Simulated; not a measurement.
**Ti: a changed input and its effect**

System: Ti (P6/mmm, 3 atoms in the cell).
Method of run 1: DFT, r2SCAN, plane waves (500 eV) with PAW, scalar-relativistic, spin-polarised.

Text and figures count atoms from 1; the logs count them from 0 in places.

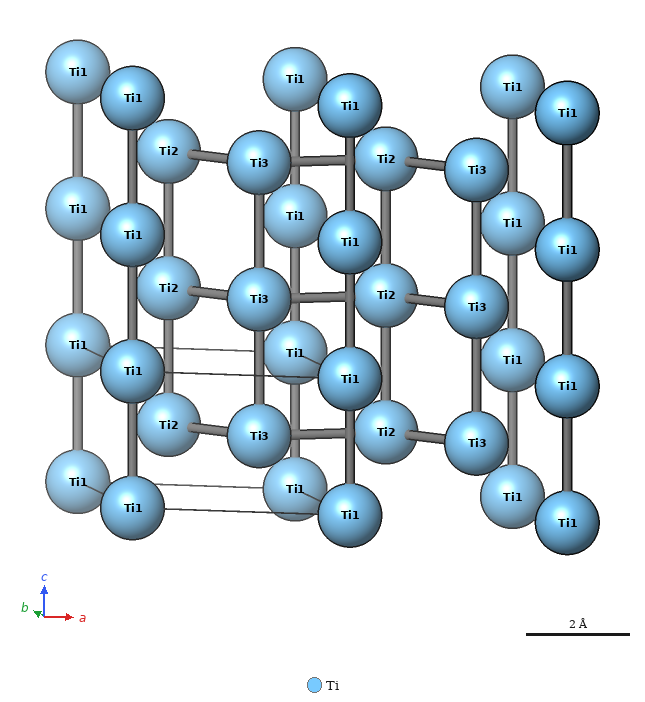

Fig. 1: The input geometry (ball-and-stick view of the cell of the calculation, repeated 2 × 1 × 3, seen slightly off an axis; atoms are numbered from 1 in the order of the input).

### The input, run 1
```yaml
crystal:
  lattice:
    - [4.4129946827, 0.0, 0.0]
    - [-2.2064973413, 3.821765502, 0.0]
    - [0.0, 0.0, 2.6843393705]
  atoms:
    - { symbol: Ti, position: [1.0, 1.0, 0.0], spin: -0.461 }
    - { symbol: Ti, position: [0.3333333333, 0.6666666667, 0.5], spin: 0.334 }
    - { symbol: Ti, position: [0.6666666667, 0.3333333333, 0.5], spin: 0.334 }
hamiltonian:
  xc: r2scan
  pseudopotentials:
    kind: paw
    paw:
      Ti: "pseudopotentials/Ti.paw"
basis:
  ecutwfc: 500
  fft_grid_basis: typed
kpoints:
  mp_grid: { grid: [11, 11, 15], shift: [0, 0, 0] }
magnetization:
  spin_polarized: true
scf:
  occupations: { method: fermi_dirac, width: 0.05 }
output:
  stress: true
```

Hardware: 2 threads of an x86-64 CPU, shared host.

### Output, shortened to warnings, some set-up lines, iterations and results (run 1)
```
WARN: the starting moments were not kept: the SCF closed with an absolute magnetisation of 4.6e-5 μB, where they sum to 1.129 μB in size (3 sites). That is at most 0.1 of that sum. Measured as dr2_m measures the in/out step, that magnetisation stands 3.4e-10 eV from none, at or under the dr2_threshold of 1.0e-7 eV: it is no larger than a step whose dr2_m would equal this threshold. The system may …
Basis set: ecut = 500 eV, 1137 PW (Γ), exchange–correlation on 144×144×80 points (64 copies of the dense FFT grid, shifted against one another)
Symmetry: 24 space group operations
k-points: 128 of 1815
Initial density: superposition of atomic densities (chi_scale 0.1, normalization cell)
[...]
SCF iter   1: F=—  HF=-7513.376918 eV  |F-HF|=—  |Δ(HF+E_count)|=         —  Δρ=3.72e-2 (↑3.72e-2 ↓3.51e-2)  dr2=2.23e0  dr2_τ=1.36e-2  dr2_m=4.29e-2  M=0.058 μB ∫|m|=0.698 …
SCF iter   2: F=—  HF=-7512.837811 eV  |F-HF|=—  |Δ(HF+E_count)|=   5.39e-1  Δρ=2.35e-2 (↑2.35e-2 ↓2.30e-2)  dr2=9.58e-1  dr2_τ=3.49e-3  dr2_m=1.56e-2  M=0.051 μB ∫|m|=0.696 …
SCF iter   3: F=—  HF=-7512.656819 eV  |F-HF|=—  |Δ(HF+E_count)|=   1.81e-1  Δρ=5.81e-3 (↑5.81e-3 ↓5.74e-3)  dr2=2.93e-2  dr2_τ=1.34e-3  dr2_m=1.14e-4  M=0.043 μB ∫|m|=0.694 …
SCF iter   4: F=—  HF=-7512.768915 eV  |F-HF|=—  |Δ(HF+E_count)|=         —  Δρ=4.23e-3 (↑3.54e-3 ↓4.23e-3)  dr2=1.24e-2  dr2_τ=3.78e-4  dr2_m=1.02e-3  M=0.033 μB ∫|m|=0.616 …
SCF iter   5: F=—  HF=-7512.817022 eV  |F-HF|=—  |Δ(HF+E_count)|=   4.81e-2  Δρ=2.57e-3 (↑2.57e-3 ↓2.55e-3)  dr2=4.21e-3  dr2_τ=1.80e-4  dr2_m=4.28e-4  M=0.026 μB ∫|m|=0.561 …
[... 18 lines ...]
SCF iter  24: F=—  HF=-7512.869685 eV  |F-HF|=—  |Δ(HF+E_count)|=   6.90e-8  Δρ=2.28e-6 (↑9.69e-7 ↓2.28e-6)  dr2=6.05e-9  dr2_τ=4.83e-11  dr2_m=3.27e-10  M=-0.000 μB …
SCF iter  25: F=—  HF=-7512.869685 eV  |F-HF|=—  |Δ(HF+E_count)|=   1.34e-8  Δρ=7.26e-7 (↑4.56e-7 ↓7.26e-7)  dr2=1.46e-10  dr2_τ=6.27e-12  dr2_m=7.03e-11  M=-0.000 μB …
SCF iter  26: F=—  HF=-7512.869685 eV  |F-HF|=—  |Δ(HF+E_count)|=   1.08e-9  Δρ=6.67e-7 (↑6.67e-7 ↓2.97e-7)  dr2=5.40e-10  dr2_τ=5.86e-12  dr2_m=4.65e-11  M=-0.000 μB …
SCF iter  27: F=-7512.869685 eV  HF=-7512.869685 eV  |F-HF|=5.00e-11  |Δ(HF+E_count)|=  3.75e-10  Δρ=1.24e-7 (↑1.24e-7 ↓9.73e-8)  dr2=7.61e-12  dr2_τ=2.56e-13  dr2_m=3.74e-12 …
SCF 1 converged in 27 iterations: F = -7512.869685 eV  dr2 = 7.61e-12
the search or the solves at the SCF's close seem to have found levels that the self-consistency loop had missed (the run counts 6). By its estimate they hold under 1e-12 electrons; where the run keeps them, the occupations were computed again with them
WARN: the starting moments were not kept: the SCF closed with an absolute magnetisation of 4.6e-5 μB, where they sum to 1.129 μB in size (3 sites). That is at most 0.1 of that sum. Measured as dr2_m measures the in/out step, that magnetisation stands 3.4e-10 eV from none, at or under the …
SCF converged after 27 iterations
Magnetization: -0.0000 μB (18.0000 up, 18.0000 down)
Absolute magnetization: 0.0000 μB (∫|ρ↑−ρ↓|, with the PAW one-centre terms)
Spin contamination: 0.0000 ħ² per cell (⟨S²⟩ above its minimum at these occupations)
Per-site moments (μB) at R_I (Å): [(1.717513393358689e-5, 1.10728999033125), (-9.152715823607567e-6, 1.0509855130477792), (-9.152715823639523e-6, 1.0509855130477792)]
Free energy (F): -7512.869685 eV
Harris-Foulkes:  -7512.869685 eV  (|F-HF|=5.00e-11)
Internal energy: -7512.849623 eV  (E = F + TS)
E sigma→0 (E₀):  -7512.859654 eV
Entropy (-TS):   -0.020062 eV (-6.687 meV/atom)
Fermi energy:    15.631037 eV
--- Per-component energies (eV) ---
  E_band       = -424.297590
[...]
```

For run 2 the input was changed thus:
```diff
-    - [4.4129946827, 0.0, 0.0]
-    - [-2.2064973413, 3.821765502, 0.0]
-    - [0.0, 0.0, 2.6843393705]
+    - [4.5428624897, 0.0, 0.0]
+    - [-2.2714312448, 3.9342343219, 0.0]
+    - [0.0, 0.0, 2.7633354474]
```

What does this change do to the results?

With the same functional and potentials, run 2 lies 91.0 meV per atom lower. The net moment of the cell goes from 0.00 to 0.14 μB. The pressure goes from 17.64 to 4.71 GPa. The volume per atom goes from 15.09 to 16.46 Å³. The SCF takes 17 iterations against 27. The plane waves at Γ go from 1137 to 1277.

### Output, shortened to warnings, some set-up lines, iterations and results (run 2)
```
Basis set: ecut = 500 eV, 1277 PW (Γ), exchange–correlation on 144×144×96 points (64 copies of the dense FFT grid, shifted against one another)
Symmetry: 24 space group operations
k-points: 128 of 1815
Initial density: superposition of atomic densities (chi_scale 0.1, normalization cell)
[...]
SCF iter   1: F=—  HF=-7514.034721 eV  |F-HF|=—  |Δ(HF+E_count)|=         —  Δρ=3.66e-2 (↑3.66e-2 ↓3.48e-2)  dr2=2.50e0  dr2_τ=1.27e-2  dr2_m=3.89e-2  M=0.069 μB ∫|m|=0.738 …
SCF iter   2: F=—  HF=-7513.336336 eV  |F-HF|=—  |Δ(HF+E_count)|=   6.98e-1  Δρ=2.28e-2 (↑2.28e-2 ↓2.23e-2)  dr2=1.06e0  dr2_τ=3.44e-3  dr2_m=1.21e-2  M=0.062 μB ∫|m|=0.748 …
SCF iter   3: F=—  HF=-7512.956122 eV  |F-HF|=—  |Δ(HF+E_count)|=   3.80e-1  Δρ=5.97e-3 (↑5.97e-3 ↓5.79e-3)  dr2=3.24e-2  dr2_τ=1.44e-3  dr2_m=2.69e-4  M=0.070 μB ∫|m|=0.788 …
SCF iter   4: F=—  HF=-7513.056739 eV  |F-HF|=—  |Δ(HF+E_count)|=         —  Δρ=3.52e-3 (↑3.49e-3 ↓3.52e-3)  dr2=1.27e-2  dr2_τ=3.27e-4  dr2_m=1.94e-4  M=0.078 μB ∫|m|=0.767 …
SCF iter   5: F=—  HF=-7513.097784 eV  |F-HF|=—  |Δ(HF+E_count)|=   4.10e-2  Δρ=2.38e-3 (↑2.38e-3 ↓2.24e-3)  dr2=4.59e-3  dr2_τ=1.66e-4  dr2_m=2.53e-5  M=0.085 μB ∫|m|=0.766 …
[... 8 lines ...]
SCF iter  14: F=—  HF=-7513.142574 eV  |F-HF|=—  |Δ(HF+E_count)|=   5.35e-6  Δρ=1.37e-5 (↑1.17e-5 ↓1.37e-5)  dr2=2.94e-8  dr2_τ=3.36e-9  dr2_m=5.14e-8  M=0.137 μB ∫|m|=1.041 …
SCF iter  15: F=—  HF=-7513.142575 eV  |F-HF|=—  |Δ(HF+E_count)|=   5.05e-7  Δρ=6.92e-6 (↑6.17e-6 ↓6.92e-6)  dr2=4.83e-9  dr2_τ=1.00e-9  dr2_m=1.64e-8  M=0.139 μB ∫|m|=1.049 …
SCF iter  16: F=—  HF=-7513.142575 eV  |F-HF|=—  |Δ(HF+E_count)|=   9.29e-8  Δρ=2.91e-6 (↑2.08e-6 ↓2.91e-6)  dr2=2.10e-9  dr2_τ=7.73e-11  dr2_m=1.31e-9  M=0.138 μB ∫|m|=1.045 …
SCF iter  17: F=-7513.142575 eV  HF=-7513.142575 eV  |F-HF|=3.41e-9  |Δ(HF+E_count)|=   3.39e-8  Δρ=1.39e-6 (↑1.32e-6 ↓1.39e-6)  dr2=5.48e-9  dr2_τ=3.30e-11  dr2_m=1.17e-10  …
SCF 1 converged in 17 iterations: F = -7513.142575 eV  dr2 = 5.48e-9
this state was not tested for a lower state beside it, because the mixer in use, unlike msr1, does not test its closes by its own steps (another_mixer; see scf.mixing.algorithm and scf.lower_state_search)
SCF converged after 17 iterations
Magnetization: 0.1381 μB (18.0691 up, 17.9309 down)
Absolute magnetization: 1.0467 μB (∫|ρ↑−ρ↓|, with the PAW one-centre terms)
Spin contamination: 0.2017 ħ² per cell (⟨S²⟩ above its minimum at these occupations)
Per-site moments (μB) at R_I (Å): [(-0.3416908667839184, 1.1398758720525), (0.237799168728403, 1.081914438533448), (0.23779916872840304, 1.081914438533448)]
Free energy (F): -7513.142575 eV
Harris-Foulkes:  -7513.142575 eV  (|F-HF|=3.41e-9)
Internal energy: -7513.124060 eV  (E = F + TS)
E sigma→0 (E₀):  -7513.133318 eV
Entropy (-TS):   -0.018515 eV (-6.172 meV/atom)
Fermi energy:    14.121524 eV
--- Per-component energies (eV) ---
  E_band       = -480.659753
  E_kinetic    = 821.490639
  E_local      = -2349.368080  (includes V_loc(G=0)·N_el)
  E_nonlocal   = 22.621966
  E_hartree    = 969.539342
  E_xc         = -279.908628
  E_vxc        = -400.162190  (∫ρ·V_xc dr)
  E_paw        = -3171.093739  (= ΣΔE_a)
  E_vpaw       = -541.828854  (= ΣTr[D̂ρ^β])
  E_aug_tail   = 0.000278  (compensation charges beyond the density's cutoff)
  E_vtau       = 27.508750  (kinetic-family band-sum trace: ∫τ·v_τ [+ j·A + Jᵃ·Aᵃ] dr)
  E_ewald      = -3525.645467
  E_core_change = -0.760371  (= ΣΔE_core)
  E_smearing   = -0.018515  (= −TS)
  E_closure    = -0.000000  (closes the sum)
  Σ components = -7513.142575   (vs F -7513.142575, Δ=0.00e0)
--- Stress (GPa, compression-positive) ---
        4.050701      -0.000000       0.000000
        0.000000       4.050701       0.000000
        0.000000       0.000000       6.037962
  P = ⅓ Tr σ = 4.7131 GPa (47.131 kbar)
```

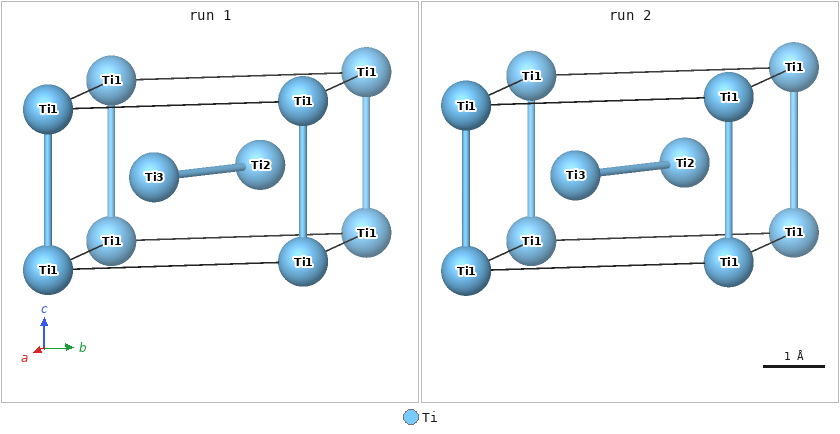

Fig. 2: The two input geometries at one scale (ball-and-stick view of the cell of the calculation, seen slightly off an axis). The atoms keep their places relative to the cell (all moves are under 0.005 Å). The drawn cell changes as follows: a = b 4.413 → 4.543 Å (+2.9 %), c 2.684 → 2.763 Å (+2.9 %); the volume changes by +9.1 %. Among the contacts that change: Ti1–Ti1 2.684 → 2.763 Å, Ti2–Ti3 2.548 → 2.623 Å.

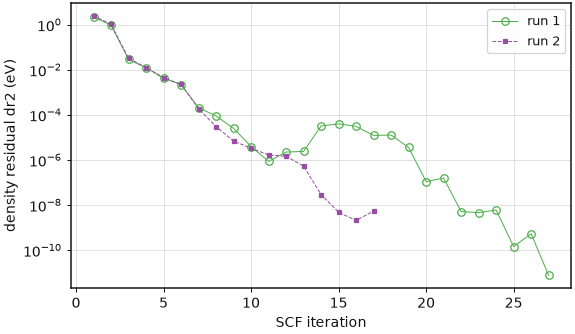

Fig. 3: Convergence of the two runs: density residual dr2 against the SCF iteration. Run 1 takes 27 iterations in all, and run 2 takes 17.

### The two runs side by side

| quantity | run 1 | run 2 |
| --- | --- | --- |
| outcome | converged | converged |
| free energy per atom (eV) | −2504.2899 | −2504.3809 |
| energy per atom, smearing taken to zero (eV) | −2504.2866 | −2504.3778 |
| net moment of the cell (μB) | 0.00 | 0.14 |
| absolute moment of the cell (μB) | 0.00 | 1.05 |
| pressure (GPa) | 17.64 | 4.71 |
| volume per atom (Å³) | 15.09 | 16.46 |
| SCF iterations | 27 | 17 |
| irreducible k-points | 128 | 128 |
| plane waves at Γ | 1137 | 1277 |
| wall time (shared host) | 1.7 min | 38 s |

For run 1: Warnings: starting moments were lost or changed. The cell is under a pressure of 17.6 GPa at this level, so it is not at its volume of zero pressure. For run 2: Warnings: no lower state was ruled out.
